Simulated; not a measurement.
# Calculations on Si24O47

## 1. Relaxation

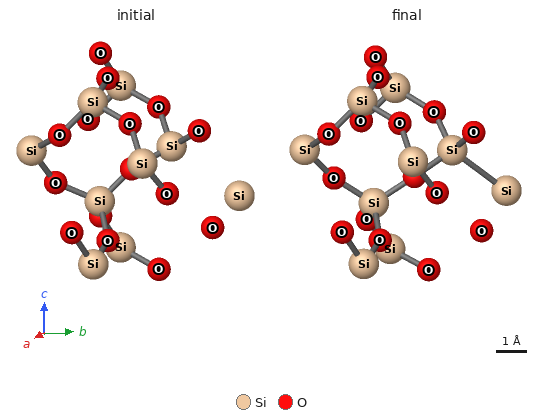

The structure of a defect cell of composition Si₂₄O₄₇ before (left) and after (right) a relaxation, at one scale.

The picture is a ball-and-stick view of the atoms within 4.2 Å of the atom that moves most (axes of the cell of the calculation, reduced to other axes (origin shifted)), seen slightly off an axis. Lengths and directions refer to the drawn axes.

The calculation used DFT, PBEsol, PAW, plane waves. Set-up: plane-wave cutoff 420 eV; k-point mesh 1 × 1 × 1; mesh shifted by (0.25, 0.25, 0.25); no spin polarisation; atoms relaxed in a fixed cell; force threshold 0.03 eV/Å; at most 80 steps.

Q: What changed between the two?

A: The largest move is that of an O atom, 0.57 Å along [−1 3 −2]. By element the largest moves are O 0.57 Å, Si 0.43 Å. The lattice vectors keep their values. Near-neighbour distances that change, for instance: Si–Si 3.062 → 2.440 Å, O–Si 1.540 → 1.619 Å, O–Si 1.575 → 1.639 Å, O–Si 1.584 → 1.618 Å. New near contacts form, among them: Si–Si (3.06 → 2.44 Å). Bond angles that change, for instance: Si–O–Si 142.8° → 158.3°, Si–O–Si 144.8° → 159.5°, O–Si–O 111.0° → 105.1°. The energy falls by 2.414 eV per cell of the calculation in 6 geometry steps. Largest force component: 3.9 eV/Å at the start, 0.014 eV/Å at the end. Cost: 4.5 s on 1 × NVIDIA GB200 with 8 threads of Arm Neoverse-V2, peak memory 1.7 GiB.

## 2. Relaxation

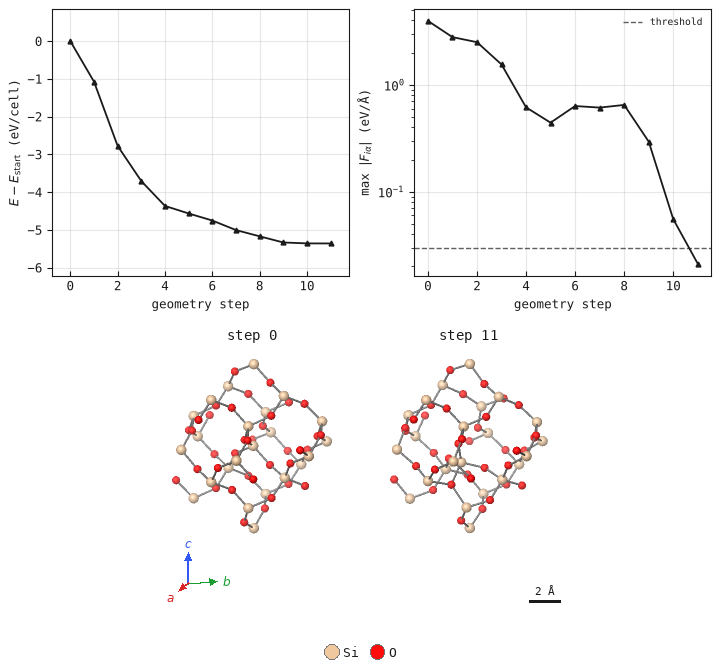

First and last geometry of a relaxation of a defect cell of composition Si24O47 (cell charge +2), with the history of the run. The picture is a ball-and-stick view of the atoms within 5.8 Å of the atom that moves most (axes of the cell of the calculation (origin shifted)), seen slightly off an axis.

Method: DFT, PBEsol, PAW, plane waves. Settings: plane-wave cutoff 420 eV; k-point mesh 1 × 1 × 1; mesh shifted by (0.25, 0.25, 0.25); no spin polarisation; atoms relaxed in a fixed cell; force threshold 0.03 eV/Å; at most 80 steps.

Read the history and describe the run.

Answer. It converged. The largest move is that of a Si atom, 1.37 Å along [2 −1 −2]. By element the largest moves are Si 1.37 Å, O 0.45 Å. The lattice vectors keep their values. Among the contacts that change: Si–Si 3.062 → 5.017 Å, O–Si 3.627 → 1.821 Å, Si–Si 4.393 → 3.058 Å, O–Si 1.591 → 1.789 Å. New near contacts form, among them: O–Si (3.63 → 1.82 Å). Among the angles between lasting bonds that change: Si–O–Si 141.7° → 169.6°, Si–O–Si 147.7° → 121.8°, Si–O–Si 143.8° → 123.9°. Over 11 geometry steps the energy falls by 5.360 eV per cell of the calculation. The largest force component goes from 4 to 0.021 eV/Å.

```json
{"step": "0", "E − E(0), meV/atom": "0.00", "largest force component, eV/Å": "3.9627"}
{"step": "1", "E − E(0), meV/atom": "-15.12", "largest force component, eV/Å": "2.7935"}
{"step": "2", "E − E(0), meV/atom": "-39.11", "largest force component, eV/Å": "2.5052"}
{"step": "3", "E − E(0), meV/atom": "-52.23", "largest force component, eV/Å": "1.5501"}
{"step": "4", "E − E(0), meV/atom": "-61.49", "largest force component, eV/Å": "0.6155"}
{"step": "5", "E − E(0), meV/atom": "-64.30", "largest force component, eV/Å": "0.4423"}
{"step": "6", "E − E(0), meV/atom": "-66.94", "largest force component, eV/Å": "0.6331"}
{"step": "7", "E − E(0), meV/atom": "-70.50", "largest force component, eV/Å": "0.6120"}
{"step": "8", "E − E(0), meV/atom": "-72.83", "largest force component, eV/Å": "0.6482"}
{"step": "9", "E − E(0), meV/atom": "-75.12", "largest force component, eV/Å": "0.2942"}
{"step": "10", "E − E(0), meV/atom": "-75.47", "largest force component, eV/Å": "0.0554"}
{"step": "11", "E − E(0), meV/atom": "-75.49", "largest force component, eV/Å": "0.0212"}
```

Limits of the set-up: the cell is charged, on a uniform background, and energies carry no finite-size correction.

## 3. Defect

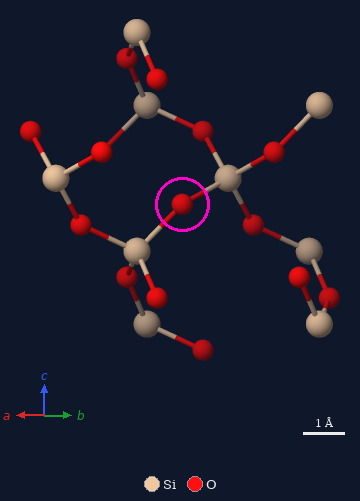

Perfect SiO₂. The picture is a ball-and-stick view of the atoms within 4.6 Å of one point, in a slice 5.0 Å thick across the line of sight, seen along [110].

Computed with DFT, PBEsol, PAW, plane waves. (plane-wave cutoff 420 eV; k-point mesh 1 × 1 × 1; mesh shifted by (0.25, 0.25, 0.25); no spin polarisation) Fermi-Dirac smearing of 0.01 eV. A uniform background neutralises the charged cell. The axes drawn are those of the host's conventional cell.

An oxygen atom is taken out (a vacancy) at the ringed place, in charge state +2. The supercell has 72 sites, and the atoms are relaxed at the host's cell.

**Predict the relaxed surroundings of the defect.**

Around the empty O site the host had 2 Si at 1.62 Å; after relaxation the nearest atoms are 1 Si at 2.25 Å, 2 O at 2.56 to 2.67 Å. Of the host's atoms, a silicon atom moves furthest from its site, by 1.39 Å.

The relaxed defect, seen from the same direction:

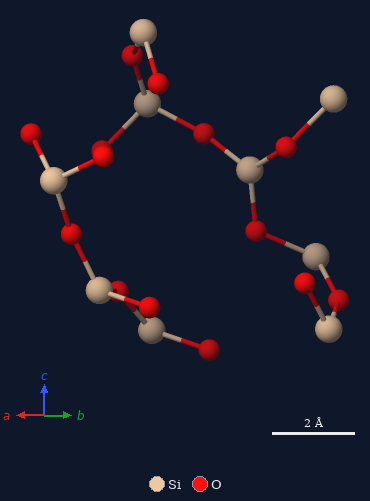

Limits of the set-up: the cell is charged, on a uniform background, and energies carry no finite-size correction.
